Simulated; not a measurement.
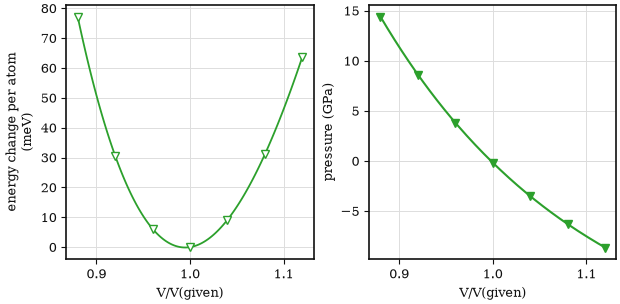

Caption: Energy change per atom and pressure against V/V(given) for Ti, space group Pm-3m (No. 221).

V(given) is 16.70 Å³/atom.

A third-order Birch–Murnaghan fit gives V0 = 16.62 Å³/atom, B0 = 93.2 GPa and B′ = 3.5. The energy change per atom is 77.22 meV at V/V(given) 0.88 and 63.74 meV at 1.12; the lowest computed point is at V/V(given) 1.00 (0.00 meV). The pressure falls from 14.41 GPa at V/V(given) 0.88 to −8.63 GPa at 1.12, and changes sign near 1.00.

Method: plane-wave DFT, scalar-relativistic PAW made under PBE with cores redone for the functional, no dispersion; the given relaxed cell is scaled uniformly, energy at zero smearing counts from the unscaled cell, pressure at the given Fermi-Dirac smearing is positive in compression. Level: LDA, no spin polarisation.

wave cutoff 420 eV; smearing width 0.1 eV; k mesh 14×14×14.

Cell as given: a = 2.556 Å, b = 2.556 Å, c = 2.556 Å, α = 90.00°, β = 90.00°, γ = 90.00°; 1 atom.

Cost: 7 timed runs behind this needed 0.83 to 1.1 s of wall time each (median 0.87 s), on 2 threads (processor not recorded). The program was a development build.
